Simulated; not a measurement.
## Single-point calculation, with input and output: Si24O47H (charge −1) (part 2 of 2)

The same run, continued: Si24O47H (defect cell, 72 atoms in the cell, total charge −1); DFT, HSE06, PAW, plane waves; cutoff 420 eV, 1×1×1 k-mesh, Fermi–Dirac smearing of 0.01 eV.

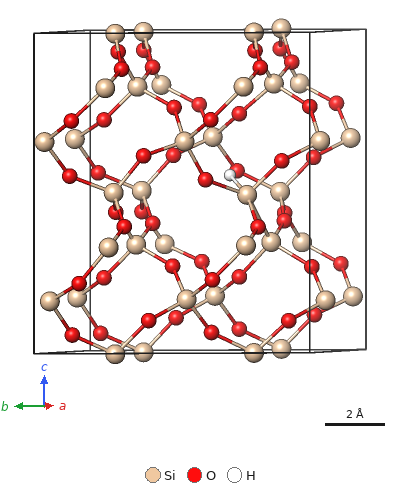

Figure 1. The input geometry (ball-and-stick view of the cell of the calculation, seen at an oblique angle).

### Output, continued
```
--- Per-component energies (eV) ---
  E_band       = -2349.090719
  E_kinetic    = 9542.082245
  E_local      = -23499.317209  (includes V_loc(G=0)·N_el)
  E_nonlocal   = 2768.922208
  E_hartree    = 8488.370934
  E_xc         = -3896.104474
  E_vxc        = -4482.476352  (∫ρ·V_xc dr)
  E_exx        = -1087.128385  (= α·E_x^exact, valence–valence)
  E_paw        = -19661.417978  (= ΣΔE_a)
  E_vpaw       = -1480.913215  (= ΣTr[D̂ρ^β])
  E_aug_tail   = 0.119565  (compensation charges beyond the density's cutoff)
  E_ewald      = -14677.082349
  E_core_change = -2.671806  (= ΣΔE_core)
  E_smearing   = -0.000000  (= −TS)
  E_closure    = -0.000022  (closes the sum)
  E_deformation_potential = -11.604283  (in the stress; not in F)
  Σ components = -42024.227271   (vs F -42024.227271, Δ=0.00e0)
--- Forces (eV/Å), atoms counted from 1 ---
  atom   1  Si     0.03353834     0.00855271     0.00683205
  atom   2  Si    -0.02899610     0.04308881    -0.02404692
  atom   3  Si    -0.02247776     0.00362380     0.01158988
  atom   4  Si    -0.05831736    -0.03081303    -0.05239303
  atom   5  Si    -0.04007654     0.01618243    -0.01873693
  atom   6  Si    -0.01641869    -0.00325098     0.01322443
  atom   7  Si    -0.02170658    -0.00940956     0.00739592
  atom   8  Si     0.06653553     0.03771613     0.07184768
  atom   9  Si     0.05711780    -0.02658870    -0.00520381
  atom  10  Si     0.01044940    -0.01507096    -0.01577743
  atom  11  Si     0.01089285    -0.01234931    -0.01332345
  atom  12  Si     0.01104711    -0.04786979     0.01829571
  atom  13  Si     0.31405526    -0.09915822    -0.21620440
  atom  14  Si     0.01660686    -0.00425162    -0.01856068
  atom  15  Si    -0.01205012    -0.00334149     0.00411312
  atom  16  Si     0.02296718     0.00168102    -0.00982135
  atom  17  Si     0.00882434     0.02187153    -0.01076045
  atom  18  Si    -0.11574586    -0.01871021     0.18917991
  atom  19  Si    -0.00625813     0.01941851    -0.01259269
  atom  20  Si     0.00641985     0.03431134     0.01995294
  atom  21  Si    -0.00979459     0.00121942     0.02532190
  atom  22  Si    -0.00996066     0.01731375    -0.00849512
  atom  23  Si     0.00378902     0.02305825     0.00240252
  atom  24  Si     0.02844444     0.03641018     0.00961136
  atom  25  O      0.23005966     0.04786662    -0.09362900
  atom  26  O      0.25751113    -0.09308122    -0.01241545
  atom  27  O      0.21183418     0.02629627    -0.10489536
  atom  28  O      0.21875051    -0.02432160    -0.20543164
  atom  29  O      0.20463159     0.00950937    -0.13158096
  atom  30  O      0.22612862     0.00218475    -0.10250004
  atom  31  O      0.17784597     0.00309231    -0.10654041
  atom  32  O      0.17946983    -0.02771439    -0.14538005
  atom  33  O     -0.26307545     0.14114904    -0.11724628
  atom  34  O     -0.12905105     0.20631583    -0.08240118
  atom  35  O     -0.11393814     0.16775834    -0.09875217
  atom  36  O     -0.11753322     0.19804460    -0.09430256
  atom  37  O     -0.17766969     0.15342095    -0.10317141
  atom  38  O     -0.09962567     0.16492089    -0.13026330
  atom  39  O     -0.09912149     0.18471938    -0.12677674
  atom  40  O     -0.14304638     0.18709719    -0.10245487
  atom  41  O     -0.09367821    -0.18564647    -0.10778589
  atom  42  O     -0.07489729    -0.17729835    -0.11826971
  atom  43  O     -0.11283069    -0.17005278    -0.12155663
  atom  44  O     -0.06213002    -0.12215938    -0.04480043
  atom  45  O     -0.10071619    -0.19615348    -0.11578348
  atom  46  O     -0.09322389    -0.22591627    -0.08415603
  atom  47  O     -0.09708983    -0.18025778    -0.12742479
  atom  48  O     -0.25542533     0.14662907    -0.02701382
  atom  49  O     -0.09038529     0.17771150     0.12790266
  atom  50  O     -0.09503493     0.19978666     0.09903583
  atom  51  O     -0.08555262     0.18315510     0.14680044
  atom  52  O      0.02852361     0.13506799     0.11201920
  atom  53  O     -0.08592388     0.22985205     0.10667811
  atom  54  O     -0.07785813     0.21422826     0.08550017
  atom  55  O     -0.10641549     0.18463127     0.12879890
  atom  56  O      0.25605952     0.00537962     0.07979468
  atom  57  O      0.20772471    -0.03994726     0.11452639
  atom  58  O      0.18293797     0.01616883     0.15819301
  atom  59  O      0.20415593    -0.03853359     0.09361196
  atom  60  O      0.21616246     0.03849048     0.05002889
  atom  61  O      0.18681014    -0.04721338     0.05516808
  atom  62  O      0.19663427    -0.02156715     0.10964061
  atom  63  O      0.19517176    -0.00839956     0.11670265
  atom  64  O     -0.12324803    -0.16807807     0.09493816
  atom  65  O     -0.01402548    -0.03107556     0.27376033
  atom  66  O     -0.12308601    -0.20757209     0.10567295
  atom  67  O     -0.10001053    -0.19059933     0.13351052
  atom  68  O     -0.09684211    -0.16720194     0.09170155
  atom  69  O     -0.18333984    -0.16845028     0.11287509
  atom  70  O     -0.07819044    -0.17413658     0.13296999
  atom  71  O     -0.12338744    -0.19721549     0.12451918
  atom  72  H     -0.21300439    -0.15446636    -0.12356701
  max |Σ_I F_I| component: 1.01e-4 eV/Å
--- Charged-cell corrections in eV (Makov–Payne, q = -1.000 e, ε = 4.500) ---
  F (periodic)     = -42024.227271  (uncorrected; the corrections below are reported, never added to it)
  E_corr1          = +0.465349  (monopole, q²α_M/2εL)
  F Makov-Payne    = -42023.761922  (F + E_corr1; no measured alignment; for a localised charge, not one spread in a band: unchecked)
--- Band table (eV) ---
  k-point 0: bands = ["-19.8071", "-19.6649", "-19.6192", "-19.5681", "-19.4649", "-19.3522", "-19.3160", "-19.2180", "-19.1287", "-19.0773", ... 52 levels left out ..., "-5.9907", "-5.7290", "-5.6892", "-5.5603", "-5.5220", "-5.3037", "-5.1476", "-5.0369", "-4.9133", "-4.7245", "-4.7079", "-4.6844", "-4.6427", "-4.5961", "-4.5713", "-4.5175", "-4.4792", "-4.4544", "-4.4050", "-4.3944", "-4.3496", "-4.2632", "-4.2283", "-4.1399", "-4.1082", "-4.0250", "-3.9898", "-3.9541", "-3.8426",
      "-3.6507", "-3.5887", "-3.2037", "-2.6032", "-2.4658", "-2.3953", "-2.3781", "-2.3534", "-2.3456", "-2.2813", "-2.2241", "-2.2017", "-2.1614", "-2.0966", "-2.0661", "-2.0080", "-1.9915", "-1.9681", "-1.9221", "-1.8870", "-1.8330", "-1.7912", "-1.7604", "-1.7333", "-1.7034", "-1.6096", "-1.5518", "-1.5137", "-1.4931", "-1.4578", "-1.4372", "-1.3514", "-1.2776", "-1.2675", "-1.2260", "-1.2054", "-1.1931", "-1.1620", "-1.1272", "-1.1078",
      "-1.0561", "-1.0077", "-0.9887", "-0.9080", "-0.8318", "-0.7981", "-0.7492", "-0.7303", "-0.6997", "-0.6763", "-0.6579", "-0.6182", "-0.5831", "-0.5617", "-0.5353", "-0.5156", "-0.4464", "-0.4145", "-0.3743", "-0.3427", "-0.2931", "-0.2705", "-0.2335", "-0.2143", "-0.1809", "-0.1440", "-0.1192", "-0.0923", "-0.0752", "-0.0395", "-0.0016", "0.0392", "0.0761", "0.1349", "0.1477", "0.2113", "0.2214", "0.2789", "0.3095", "0.3501",
      "0.4217", "0.4583", "0.4954", "0.5194", "0.5401", "0.5881", "0.5923", "0.6220", "0.6737", "0.7327", "0.7682", "0.8174", "0.8523", "0.8658", "0.9518", "1.2376", "1.2828", "1.6400", "4.2087", "9.4250", "9.5429", "9.9930", "10.2967", "10.4104", "10.8281", "11.1015", "11.1472", "11.2987", "11.5113", "11.6774", "11.7864", "11.8515", "11.8946", "11.9761", "12.0190", "12.0313", "12.0779", "12.1432", "12.1819", "12.2436",
      "12.2815", "12.3438", "12.4028", "12.4598", "12.5124", "12.5735", "12.5983", "12.6442", "12.6801", "12.7323", "12.7881", "12.8569", "12.8797", "12.9029", "12.9404", "12.9657", "13.0268", "13.0993", "13.1363", "13.1918", "13.2180", "13.3211", "13.3466", "13.4142", "13.4508", "13.5049", "13.5908", "13.6465", "13.7094", "13.7296", "13.7781", "13.8349", "13.9254", "13.9719", "14.0652", "14.1049", "14.1597", "14.2637", "14.3211", "14.3635",
      "14.4477", "14.5504", "14.6123", "14.6462", "14.6897", "14.7971", "14.8280", "14.8802", "14.9162", "14.9654", "15.0626"]
--- Löwdin populations: 72 sites ---
  site symbol       q [e]
     0     Si      2.1634
     1     Si      2.1657
     2     Si      2.1531
     3     Si      2.1730
     4     Si      2.1528
     5     Si      2.1503
     6     Si      2.1663
     7     Si      2.1566
     8     Si      2.1776
     9     Si      2.1500
    10     Si      2.1514
    11     Si      2.1529
    12     Si      2.6902
    13     Si      2.1508
    14     Si      2.1510
    15     Si      2.1527
    16     Si      2.1522
    17     Si      2.7606
    18     Si      2.1521
    19     Si      2.1528
    20     Si      2.1499
    21     Si      2.1673
    22     Si      2.1519
    23     Si      2.1522
    24      O      6.8201
    25      O      6.8192
    26      O      6.8229
    27      O      6.8229
    28      O      6.8216
    29      O      6.8234
    30      O      6.8258
    31      O      6.8198
    32      O      6.8160
    33      O      6.8246
    34      O      6.8192
    35      O      6.8231
    36      O      6.8233
    37      O      6.8235
    38      O      6.8215
    39      O      6.8225
    40      O      6.8228
    41      O      6.8207
    42      O      6.8230
    43      O      6.8236
    44      O      6.8224
    45      O      6.8180
    46      O      6.8216
    47      O      6.8261
    48      O      6.8215
    49      O      6.8208
    50      O      6.8222
    51      O      6.8182
    52      O      6.8223
    53      O      6.8217
    54      O      6.8212
    55      O      6.8243
    56      O      6.8208
    57      O      6.8223
    58      O      6.8218
    59      O      6.8172
    60      O      6.8181
    61      O      6.8230
    62      O      6.8236
    63      O      6.8234
    64      O      6.8321
    65      O      6.8231
    66      O      6.8209
    67      O      6.8249
    68      O      6.8214
    69      O      6.8240
    70      O      6.8184
    71      H      1.2359
  spilling = 0.013770 (of n_electrons = 380.000000)
```

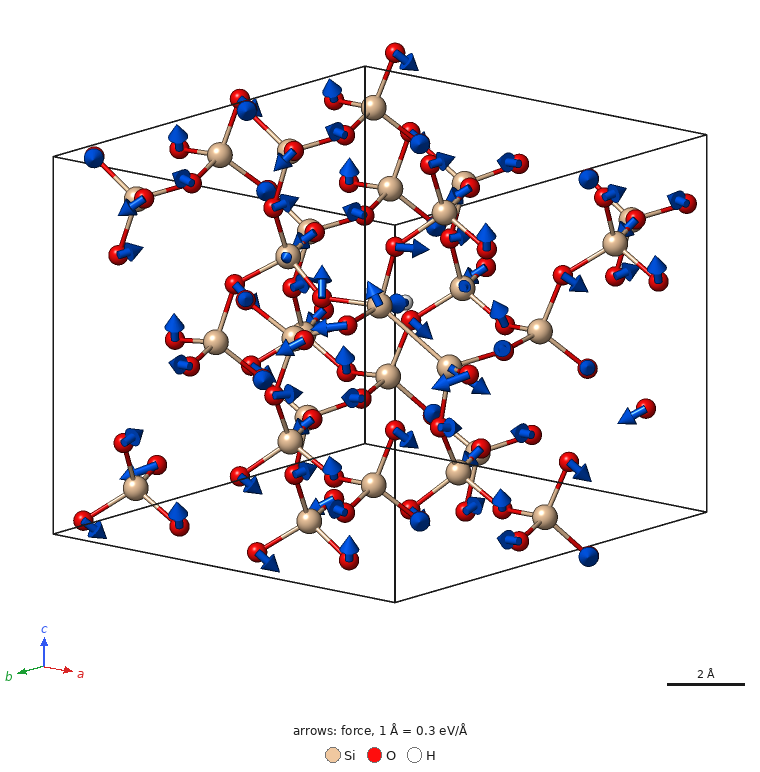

Figure 2. Forces on the atoms as blue arrows (ball-and-stick view of the cell of the calculation, seen at an oblique angle; bonded neighbours outside the cell are drawn too); the smallest are left out. The largest act on Si13 (0.39 eV/Å); O33 (0.32 eV/Å); O28, O48 (0.30 eV/Å); H72 (0.29 eV/Å), among others. Atoms are counted from 1 in the order of the input and aren't labelled in the picture. 

### Results in brief

| quantity | value |
| --- | --- |
| outcome | converged |
| electrons treated | 380 |
| free energy | −42024.2273 eV |
| Fermi energy | 6.817 eV |
| largest force (length of the vector) | 0.394 eV/Å |
| wall time | 4.8 min (CPU time 37 min) |
| peak memory | 4.5 GiB |

### Remarks

The k-point mesh may be coarse for a cell of this size, so the results may not be converged.
